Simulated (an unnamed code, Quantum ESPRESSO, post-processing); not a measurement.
# H-SiSi-F chair, 1 layer: capacitance across a vacuum gap, part 3 of 4

How does the Fermi level of H-SiSi-F chair, 1 layer move as charge is added against a counter-electrode?

Quantum ESPRESSO 7.5; plane-wave DFT, PBE, GBRV ultrasoft pseudopotentials; geometry by the unnamed code with PAW datasets.

So far: The structure; Relaxation with the unnamed code; Ground state: charge -0.0349 e a cell; Ground state: charge -0.0174 e.

## (5) SCF with pw.x

File q2.in:

```
&control
  prefix = 'q2'
  outdir = './out'
  pseudo_dir = './pseudo'
  calculation = 'scf'
  tprnfor = .true.
/
&system
  ibrav = 0
  nat = 4
  ntyp = 3
  ecutwfc = 40
  ecutrho = 200
  occupations = 'smearing'
  smearing = 'fd'
  degauss = 0.004
  assume_isolated = 'esm'
  esm_bc = 'bc3'
  tot_charge = 0.0
/
&electrons
  conv_thr = 1e-08
  mixing_beta = 0.4
  electron_maxstep = 120
  mixing_mode = 'local-TF'
  startingpot = 'file'
/
ATOMIC_SPECIES
  F   18.9984  f_pbe_v1.4.uspp.F.UPF
  Si  28.0850  si_pbe_v1.uspp.F.UPF
  H   1.0080  h_pbe_v1.4.uspp.F.UPF
CELL_PARAMETERS angstrom
  3.92097176847146 0.00000000000000 -0.00000000000000
  -1.96048588423573 3.39566115901788 0.00000000000000
  -0.00000000000000 0.00000000000000 19.84000000000000
ATOMIC_POSITIONS crystal
  F   0.666666666667 0.333333333333 0.054648943734
  Si  0.666666666667 0.333333333333 0.136402912439
  Si  0.333333333333 0.666666666667 0.171972567837
  H   0.333333333333 0.666666666667 0.247770411105
K_POINTS automatic
  24 24 1 0 0 0
```

Command:

```sh
$ cp -r out/q1.save out/q2.save
$ OMP_NUM_THREADS=1 mpirun -n 4 pw.x -nk 4 -in q2.in > q2.out
```

Output:

```text
[banner, memory and clock lines left out]
Program PWSCF v.7.5 starts
[...]
Message from routine setup:
[...]
number of electrons       =        16.00
     number of Kohn-Sham states=           12
     kinetic-energy cutoff     =      40.0000  Ry
     charge density cutoff     =     200.0000  Ry
[...]
number of k points=    61  Fermi-Dirac smearing, width (Ry)=  0.0040
[...]
Dense  grid:    85105 G-vectors     FFT dimensions: (  36,  36, 180)
[...]
The initial density is read from file :
[...]
negative rho (up, down):  9.635E-04 0.000E+00
     Starting wfcs are   13 randomized atomic wfcs
[...]
negative rho (up, down):  8.712E-04 0.000E+00
[...]
estimated scf accuracy    <       0.00399550 Ry
[...]
negative rho (up, down):  8.130E-04 0.000E+00
[...]
estimated scf accuracy    <       0.00238488 Ry
[...]
negative rho (up, down):  9.671E-04 0.000E+00
[...]
estimated scf accuracy    <       0.00036805 Ry
[...]
negative rho (up, down):  9.489E-04 0.000E+00
[...]
estimated scf accuracy    <       0.00008660 Ry
[...]
negative rho (up, down):  9.092E-04 0.000E+00
[...]
estimated scf accuracy    <       0.00003743 Ry
[...]
negative rho (up, down):  8.249E-04 0.000E+00
[...]
estimated scf accuracy    <       0.00001681 Ry
[...]
negative rho (up, down):  8.115E-04 0.000E+00
[...]
estimated scf accuracy    <       0.00000314 Ry
[...]
negative rho (up, down):  8.165E-04 0.000E+00
[...]
estimated scf accuracy    <       0.00000334 Ry
[...]
negative rho (up, down):  8.583E-04 0.000E+00
[...]
estimated scf accuracy    <       0.00000059 Ry
[...]
negative rho (up, down):  8.648E-04 0.000E+00
[...]
estimated scf accuracy    <       0.00000068 Ry
[...]
negative rho (up, down):  9.221E-04 0.000E+00
[...]
estimated scf accuracy    <       0.00000041 Ry
[...]
negative rho (up, down):  9.429E-04 0.000E+00
[...]
estimated scf accuracy    <       0.00000010 Ry
[...]
negative rho (up, down):  9.632E-04 0.000E+00
[...]
estimated scf accuracy    <       0.00000008 Ry
[...]
negative rho (up, down):  9.779E-04 0.000E+00
[...]
estimated scf accuracy    <       0.00000003 Ry
[...]
negative rho (up, down):  9.812E-04 0.000E+00
[...]
estimated scf accuracy    <       0.00000005 Ry
[...]
negative rho (up, down):  9.817E-04 0.000E+00
[...]
the Fermi energy is    -4.0406 ev
!    total energy              =     -69.06487678 Ry
     estimated scf accuracy    <          8.6E-09 Ry
     smearing contrib. (-TS)   =      -0.00000000 Ry
     internal energy E=F+TS    =     -69.06487678 Ry
[...]
one-electron contribution =   -1795.26183504 Ry
     hartree contribution      =     900.28591001 Ry
     xc contribution           =     -18.64371489 Ry
     ewald contribution        =     844.55476314 Ry
     convergence has been achieved in  16 iterations
     negative rho (up, down):  9.817E-04 0.000E+00
[...]
Total force =     0.007598     Total SCF correction =     0.000221
[...]
```

This step gave:

* Fermi energy: -4.041 eV
* vacuum line at the lower end of the cell, over the Fermi level: 6.001 eV
* vacuum line at the upper end of the cell, over the Fermi level: 4.041 eV

The run needed 16 iterations to bring the estimated error under 1e-08 Ry.

The electrode's potential over the Fermi level goes from 1.939 to 4.041 eV, the far face's from 5.096 to 6.001 eV. The neutral sheet has a gap, in which the smearing places the Fermi level.

## (6) Ground state: charge 0.0174 e

q3.in is the input of step 5 with these lines changed:

```diff
@@ -1,3 +1,3 @@
 &control
-  prefix = 'q2'
+  prefix = 'q3'
   outdir = './out'
@@ -18,3 +18,3 @@
   esm_bc = 'bc3'
-  tot_charge = 0.0
+  tot_charge = 0.0174
 /
```

Command:

```sh
$ cp -r out/q2.save out/q3.save
$ OMP_NUM_THREADS=1 mpirun -n 4 pw.x -nk 4 -in q3.in > q3.out
```

Output:

```text
[banner, memory and clock lines left out]
Program PWSCF v.7.5 starts
[...]
Message from routine setup:
[...]
number of electrons       =        15.98
     number of Kohn-Sham states=           12
     kinetic-energy cutoff     =      40.0000  Ry
     charge density cutoff     =     200.0000  Ry
[...]
number of k points=    61  Fermi-Dirac smearing, width (Ry)=  0.0040
[...]
Dense  grid:    85105 G-vectors     FFT dimensions: (  36,  36, 180)
[...]
The initial density is read from file :
[...]
negative rho (up, down):  9.806E-04 0.000E+00
     Starting wfcs are   13 randomized atomic wfcs
[...]
negative rho (up, down):  8.854E-04 0.000E+00
[...]
estimated scf accuracy    <       0.00389369 Ry
[...]
negative rho (up, down):  8.361E-04 0.000E+00
[...]
estimated scf accuracy    <       0.00234599 Ry
[...]
negative rho (up, down):  1.051E-03 0.000E+00
[...]
estimated scf accuracy    <       0.00037613 Ry
[...]
negative rho (up, down):  1.012E-03 0.000E+00
[...]
estimated scf accuracy    <       0.00007520 Ry
[...]
negative rho (up, down):  9.397E-04 0.000E+00
[...]
estimated scf accuracy    <       0.00003676 Ry
[...]
negative rho (up, down):  8.422E-04 0.000E+00
[...]
estimated scf accuracy    <       0.00001517 Ry
[...]
negative rho (up, down):  8.365E-04 0.000E+00
[...]
estimated scf accuracy    <       0.00000262 Ry
[...]
negative rho (up, down):  8.575E-04 0.000E+00
[...]
estimated scf accuracy    <       0.00000303 Ry
[...]
negative rho (up, down):  8.857E-04 0.000E+00
[...]
estimated scf accuracy    <       0.00000048 Ry
[...]
negative rho (up, down):  8.924E-04 0.000E+00
[...]
estimated scf accuracy    <       0.00000054 Ry
[...]
negative rho (up, down):  9.313E-04 0.000E+00
[...]
estimated scf accuracy    <       0.00000026 Ry
[...]
negative rho (up, down):  9.498E-04 0.000E+00
[...]
estimated scf accuracy    <       0.00000007 Ry
[...]
negative rho (up, down):  9.799E-04 0.000E+00
[...]
estimated scf accuracy    <       0.00000003 Ry
[...]
negative rho (up, down):  9.829E-04 0.000E+00
[...]
estimated scf accuracy    <       0.00000003 Ry
[...]
negative rho (up, down):  9.928E-04 0.000E+00
[...]
the Fermi energy is    -6.1175 ev
!    total energy              =     -69.05791028 Ry
     estimated scf accuracy    <          3.8E-09 Ry
     smearing contrib. (-TS)   =      -0.00016152 Ry
     internal energy E=F+TS    =     -69.05774876 Ry
[...]
one-electron contribution =   -1793.85666997 Ry
     hartree contribution      =     898.87755322 Ry
     xc contribution           =     -18.63339515 Ry
     ewald contribution        =     844.55476314 Ry
     convergence has been achieved in  15 iterations
     negative rho (up, down):  9.928E-04 0.000E+00
[...]
Total force =     0.006555     Total SCF correction =     0.000135
[...]
```

This step gave:

| Quantity | Value |
| --- | --- |
| Fermi energy | -6.117 eV |
| vacuum line at the lower end of the cell, over the Fermi level | 6.877 eV |
| slope of the potential above | 0.2369 eV/Å |
| vacuum line at the upper end of the cell, over the Fermi level | 6.117 eV |

The electrode's potential over the Fermi level goes from 4.041 to 6.117 eV, the far face's from 6.001 to 6.877 eV. The neutral sheet has a gap, in which the smearing places the Fermi level.

## (7) SCF with pw.x: charge 0.0349 e

q4.in is the input of step 6 with these lines changed:

```diff
@@ -1,3 +1,3 @@
 &control
-  prefix = 'q3'
+  prefix = 'q4'
   outdir = './out'
@@ -18,3 +18,3 @@
   esm_bc = 'bc3'
-  tot_charge = 0.0174
+  tot_charge = 0.0349
 /
```

Command:

```sh
$ cp -r out/q3.save out/q4.save
$ OMP_NUM_THREADS=1 mpirun -n 4 pw.x -nk 4 -in q4.in > q4.out
```

Output:

```text
[banner, memory and clock lines left out]
Program PWSCF v.7.5 starts
[...]
Message from routine setup:
[...]
number of electrons       =        15.97
     number of Kohn-Sham states=           12
     kinetic-energy cutoff     =      40.0000  Ry
     charge density cutoff     =     200.0000  Ry
[...]
number of k points=    61  Fermi-Dirac smearing, width (Ry)=  0.0040
[...]
Dense  grid:    85105 G-vectors     FFT dimensions: (  36,  36, 180)
[...]
The initial density is read from file :
[...]
negative rho (up, down):  9.917E-04 0.000E+00
     Starting wfcs are   13 randomized atomic wfcs
[...]
negative rho (up, down):  8.926E-04 0.000E+00
[...]
estimated scf accuracy    <       0.00388596 Ry
[...]
negative rho (up, down):  8.396E-04 0.000E+00
[...]
estimated scf accuracy    <       0.00234621 Ry
[...]
negative rho (up, down):  1.015E-03 0.000E+00
[...]
estimated scf accuracy    <       0.00036585 Ry
[...]
negative rho (up, down):  9.932E-04 0.000E+00
[...]
estimated scf accuracy    <       0.00006157 Ry
[...]
negative rho (up, down):  9.284E-04 0.000E+00
[...]
estimated scf accuracy    <       0.00003546 Ry
[...]
negative rho (up, down):  8.518E-04 0.000E+00
[...]
estimated scf accuracy    <       0.00001507 Ry
[...]
negative rho (up, down):  8.612E-04 0.000E+00
[...]
estimated scf accuracy    <       0.00000239 Ry
[...]
negative rho (up, down):  8.833E-04 0.000E+00
[...]
estimated scf accuracy    <       0.00000378 Ry
[...]
negative rho (up, down):  9.037E-04 0.000E+00
[...]
estimated scf accuracy    <       0.00000037 Ry
[...]
negative rho (up, down):  9.226E-04 0.000E+00
[...]
estimated scf accuracy    <       0.00000053 Ry
[...]
negative rho (up, down):  9.411E-04 0.000E+00
[...]
estimated scf accuracy    <       0.00000011 Ry
[...]
negative rho (up, down):  9.673E-04 0.000E+00
[...]
estimated scf accuracy    <       0.00000011 Ry
[...]
negative rho (up, down):  9.936E-04 0.000E+00
[...]
estimated scf accuracy    <       0.00000004 Ry
[...]
negative rho (up, down):  1.003E-03 0.000E+00
[...]
the Fermi energy is    -7.4011 ev
!    total energy              =     -69.04921350 Ry
     estimated scf accuracy    <          4.6E-09 Ry
     smearing contrib. (-TS)   =      -0.00023704 Ry
     internal energy E=F+TS    =     -69.04897646 Ry
[...]
one-electron contribution =   -1792.43621953 Ry
     hartree contribution      =     897.45529029 Ry
     xc contribution           =     -18.62281036 Ry
     ewald contribution        =     844.55476314 Ry
     convergence has been achieved in  14 iterations
     negative rho (up, down):  1.003E-03 0.000E+00
[...]
Total force =     0.007108     Total SCF correction =     0.000161
[...]
```

Read from the output:

| Item | Value |
| --- | --- |
| Fermi energy | -7.401 eV |
| vacuum line at the lower end of the cell, over the Fermi level | 6.946 eV |
| slope of the potential above | 0.4753 eV/Å |
| vacuum line at the upper end of the cell, over the Fermi level | 7.401 eV |

The electrode's potential over the Fermi level goes from 6.117 to 7.401 eV, the far face's from 6.877 to 6.946 eV.

## (8) SCF with pw.x: charge 0.0697 e

q5.in is the input of step 7 with these lines changed:

```diff
@@ -1,3 +1,3 @@
 &control
-  prefix = 'q4'
+  prefix = 'q5'
   outdir = './out'
@@ -18,3 +18,3 @@
   esm_bc = 'bc3'
-  tot_charge = 0.0349
+  tot_charge = 0.0697
 /
```

Command:

```sh
$ cp -r out/q4.save out/q5.save
$ OMP_NUM_THREADS=1 mpirun -n 4 pw.x -nk 4 -in q5.in > q5.out
```

Output:

```text
[banner, memory and clock lines left out]
Program PWSCF v.7.5 starts
[...]
Message from routine setup:
[...]
number of electrons       =        15.93
     number of Kohn-Sham states=           12
     kinetic-energy cutoff     =      40.0000  Ry
     charge density cutoff     =     200.0000  Ry
[...]
number of k points=    61  Fermi-Dirac smearing, width (Ry)=  0.0040
[...]
Dense  grid:    85105 G-vectors     FFT dimensions: (  36,  36, 180)
[...]
The initial density is read from file :
[...]
negative rho (up, down):  1.001E-03 0.000E+00
     Starting wfcs are   13 randomized atomic wfcs
[...]
negative rho (up, down):  8.552E-04 0.000E+00
[...]
estimated scf accuracy    <       0.01480090 Ry
[...]
negative rho (up, down):  1.177E-03 0.000E+00
[...]
estimated scf accuracy    <       0.00912283 Ry
[...]
negative rho (up, down):  2.368E-03 0.000E+00
[...]
estimated scf accuracy    <       0.00158816 Ry
[...]
negative rho (up, down):  2.146E-03 0.000E+00
[...]
estimated scf accuracy    <       0.00042490 Ry
[...]
negative rho (up, down):  1.293E-03 0.000E+00
[...]
estimated scf accuracy    <       0.00024674 Ry
[...]
negative rho (up, down):  1.348E-03 0.000E+00
[...]
estimated scf accuracy    <       0.00054956 Ry
[...]
negative rho (up, down):  1.033E-03 0.000E+00
[...]
estimated scf accuracy    <       0.00005042 Ry
[...]
negative rho (up, down):  9.547E-04 0.000E+00
[...]
estimated scf accuracy    <       0.00003792 Ry
[...]
negative rho (up, down):  8.256E-04 0.000E+00
[...]
estimated scf accuracy    <       0.00003127 Ry
[...]
negative rho (up, down):  8.286E-04 0.000E+00
[...]
estimated scf accuracy    <       0.00001033 Ry
[...]
negative rho (up, down):  8.367E-04 0.000E+00
[...]
estimated scf accuracy    <       0.00001019 Ry
[...]
negative rho (up, down):  8.987E-04 0.000E+00
[...]
estimated scf accuracy    <       0.00000939 Ry
[...]
negative rho (up, down):  8.941E-04 0.000E+00
[...]
estimated scf accuracy    <       0.00002298 Ry
[...]
negative rho (up, down):  9.017E-04 0.000E+00
[...]
estimated scf accuracy    <       0.00002182 Ry
[...]
negative rho (up, down):  8.840E-04 0.000E+00
[...]
estimated scf accuracy    <       0.00003500 Ry
[...]
negative rho (up, down):  9.293E-04 0.000E+00
[...]
estimated scf accuracy    <       0.00000395 Ry
[...]
negative rho (up, down):  9.394E-04 0.000E+00
[...]
estimated scf accuracy    <       0.00001234 Ry
[...]
negative rho (up, down):  9.684E-04 0.000E+00
[...]
estimated scf accuracy    <       0.00000332 Ry
[...]
negative rho (up, down):  9.752E-04 0.000E+00
[...]
estimated scf accuracy    <       0.00000009 Ry
[...]
negative rho (up, down):  9.744E-04 0.000E+00
[...]
estimated scf accuracy    <       0.00000004 Ry
[...]
negative rho (up, down):  9.998E-04 0.000E+00
[...]
estimated scf accuracy    <       0.00000004 Ry
[...]
negative rho (up, down):  1.003E-03 0.000E+00
[...]
estimated scf accuracy    <       0.00000003 Ry
[...]
negative rho (up, down):  1.012E-03 0.000E+00
[...]
estimated scf accuracy    <       0.00000002 Ry
[...]
negative rho (up, down):  1.015E-03 0.000E+00
[...]
estimated scf accuracy    <       0.00000003 Ry
[...]
negative rho (up, down):  1.020E-03 0.000E+00
[...]
the Fermi energy is    -9.9313 ev
!    total energy              =     -69.02704622 Ry
     estimated scf accuracy    <          6.0E-09 Ry
     smearing contrib. (-TS)   =      -0.00031750 Ry
     internal energy E=F+TS    =     -69.02672872 Ry
[...]
one-electron contribution =   -1789.59293033 Ry
     hartree contribution      =     894.61279130 Ry
     xc contribution           =     -18.60135284 Ry
     ewald contribution        =     844.55476314 Ry
     convergence has been achieved in  25 iterations
     negative rho (up, down):  1.020E-03 0.000E+00
[...]
Total force =     0.011539     Total SCF correction =     0.000146
[...]
```

Numbers from this step:

- Fermi energy: -9.931 eV
- vacuum line at the lower end of the cell, over the Fermi level: 7.045 eV
- slope of the potential above: 0.9492 eV/Å
- vacuum line at the upper end of the cell, over the Fermi level: 9.931 eV

The electrode's potential over the Fermi level goes from 7.401 to 9.931 eV, the far face's from 6.946 to 7.045 eV.

Gauss's law asks for a slope of 180.95 q/A = 0.947 eV/Å in the gap; the run gives 0.949.

Each curve counts from the Fermi level of its own run.

The runs together. Potential energy against z:

| z (Å) | potential at -0.0174 e (eV) | potential at 0 e (eV) | potential at 0.0174 e (eV) | potential at 0.0349 e (eV) | potential at 0.0697 e (eV) |
| --- | --- | --- | --- | --- | --- |
| -7.5 | 5.10 | 6.00 | 6.88 | 6.95 | 7.04 |
| -5.0 | 5.10 | 6.00 | 6.88 | 6.95 | 7.04 |
| -2.5 | 5.10 | 6.00 | 6.88 | 6.95 | 7.04 |
| 0.0 | 4.95 | 5.86 | 6.73 | 6.80 | 6.90 |
| 2.5 | -8.92 | -8.01 | -7.14 | -7.08 | -7.00 |
| 5.0 | 1.19 | 2.21 | 3.19 | 3.37 | 3.69 |
| 7.5 | 2.51 | 4.04 | 5.54 | 6.25 | 7.63 |

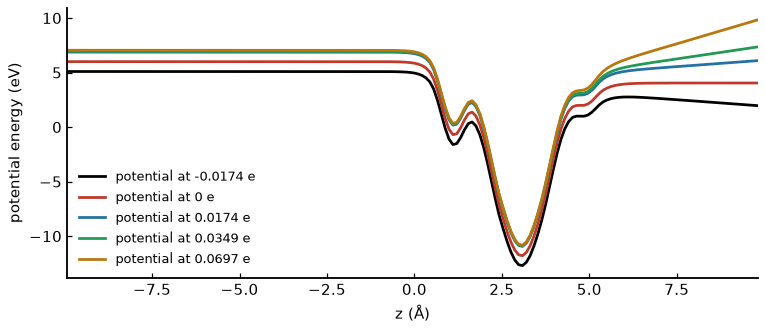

Potential energy, plotted against z.

## (9) Potential against charge, and the capacitance

Electrode's potential less the Fermi level against charge of the slab:

| charge of the slab (1e13 e/cm²) | electrode's potential less the Fermi level (eV) |
| --- | --- |
| -1.31 | 1.94 |
| 0.00 | 4.04 |
| 1.31 | 6.12 |
| 2.62 | 7.40 |
| 5.23 | 9.93 |

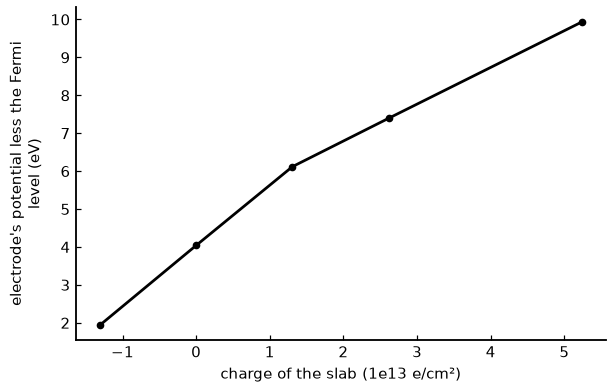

Electrode's potential less the Fermi level, plotted against charge of the slab.

Slopes between neighbouring charges; a slope that includes zero charge spans the gap. Table of differential capacitance by charge of the slab:

| charge of the slab (1e13 e/cm²) | differential capacitance (μF/cm²) |
| --- | --- |
| -0.65 | 0.996 |
| 0.65 | 1.01 |
| 1.96 | 1.64 |
| 3.93 | 1.66 |

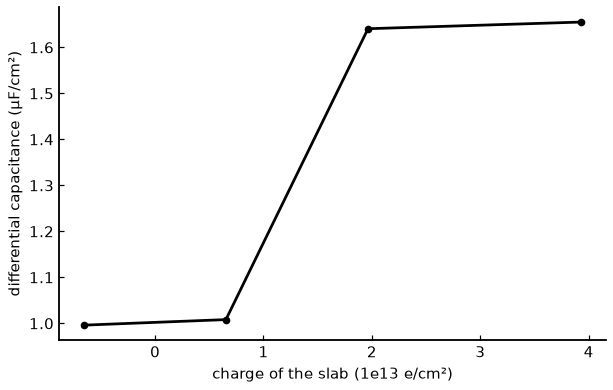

Differential capacitance against charge of the slab.

(Continued in part 4 of 4.)

[Logs are printed without paths, hosts, clocks, repeated set-up lines and the standing remarks that a program may print on its own settings, such as how far it seeks lower states.]

[Hosts, paths, dates, database ids (printed as entryN), source tags and the programs' standing remarks are cut or masked in the printed files.]

[Maps of the electrostatic potential energy from the unnamed code leave out the sawtooth potential of an applied field or a dipole correction, so their vacuum need not be flat; planar profiles and work functions include it.]
